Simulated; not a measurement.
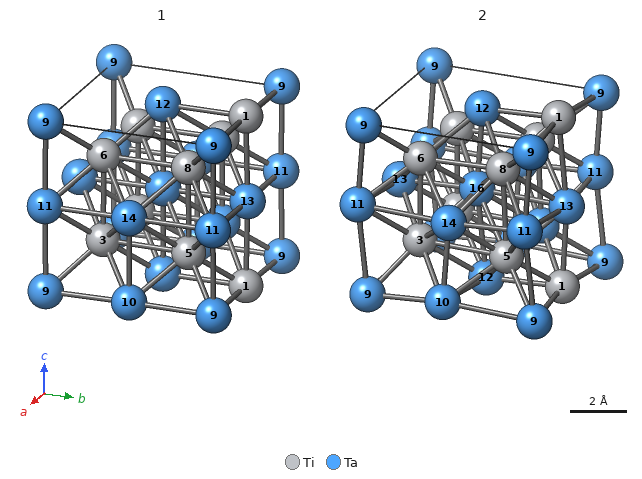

Two geometries of crystalline TaTi (a generated structure, set up in P1) (coarse preliminary run), drawn at one scale. One is the start of a relaxation, the other its converged end. A ball-and-stick model of the cell of the calculation, seen from a free direction.

All numbers below come from an electronic-structure code, DFT PBE, scalar-relativistic, plane waves, PAW. (plane-wave cutoff 420 eV; k-point mesh 2 × 2 × 2; occupations gaussian; smearing width 0.1 eV; mesh shifted by (0.5, 0.5, 0.5); no spin polarisation; cell and atoms relaxed; force threshold 0.04 eV/Å; at most 50 steps)

Which one is relaxed?

Structure 2 is the relaxed one. Case: elements placed on the bcc lattice with unlike neighbours. The energy falls by 38.5 meV per atom in 10 accepted moves (13 points after the start). Largest force component: 0.27 eV/Å at the start, 0.038 eV/Å at the end. The pressure goes from −0.75 to −0.05 GPa. The line search rejected the trial steps at points 2, 8 of the run, counted from 0. The SCF was repeated once at an unchanged geometry on a basis and grid sized afresh for the cell, which shifted the energy by less than 0.05 meV per atom at most. A Ta atom moves most relative to the cell: 0.20 Å roughly along [−1 1 −1]. By element the largest moves are Ta 0.20 Å, Ti 0.13 Å. Cell: a 6.585 → 6.718 Å (+2.0 %), b 6.585 → 6.529 Å (−0.9 %), c 6.585 → 6.557 Å (−0.4 %), α 90.0° → 92.4°, β 90.0° → 89.4°, γ 90.0° → 90.7°. Volume +0.6 %. Near-neighbour distances that change, for instance: Ta–Ta 3.317 → 3.608 Å, Ta–Ti 2.894 → 3.183 Å, Ta–Ta 3.288 → 3.013 Å, Ti–Ti 2.886 → 3.156 Å. The space group stays P1 (No. 1).

Limits of the set-up: the k-point mesh may be coarse for a cell with partly filled bands.

The PBE cell relaxation behind this (16 atoms in its input) needed 98 s of wall time on 4 threads of Arm Neoverse V1, with a peak memory of 0.91 GiB. Launch command: `dft run input.yaml --threads 4 --pin off --max-ram 9216MiB --backend cpu --events-out ev --progress --plain --runs-dir out`. The host was shared, and the program was a development build.
